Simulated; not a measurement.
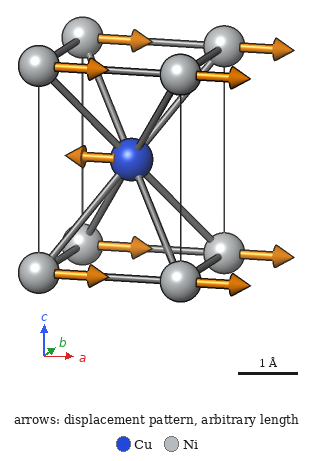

Lattice vibrations of solid CuNi (a generated structure), space group P4/mmm (No. 123), at the zone centre. The optical levels lie at 189 (×2), 269 cm⁻¹. One mode is drawn. The orange arrows give the relative displacements of the atoms. A ball-and-stick model of the cell of the calculation, seen slightly off an axis.

All numbers below come from an electronic-structure code, DFT PBE, scalar-relativistic, plane waves, PAW. Settings: plane-wave cutoff 420 eV; k-point mesh 22 × 22 × 16; occupations fermi dirac; smearing width 0.15 eV; no spin polarisation.

The frequencies depend somewhat on the k-mesh and the smearing.

> Which of these frequencies is the drawn mode's?

The level at 189 cm⁻¹. This is the E_u mode (doubly degenerate; one member of the set is drawn), the lowest optical level, infrared-active by symmetry. The Ni sublattice moves against the Cu sublattice, along a; the kinetic energy is shared as Ni 52 %, Cu 48 %. In this calculation the crystal has no gap, so free carriers would screen its infrared response.

Cost: the PBE phonon run behind this took 6.6 min of wall time on one thread of Intel Xeon at 2.7 GHz, with a peak memory of 1.8 GiB. The command was `dft run input.yaml --threads 1 --pin off --max-ram 2560MiB --backend cpu --events-out ev --progress --plain --runs-dir out`. The host was shared, so the time is rough. The program was a development build.
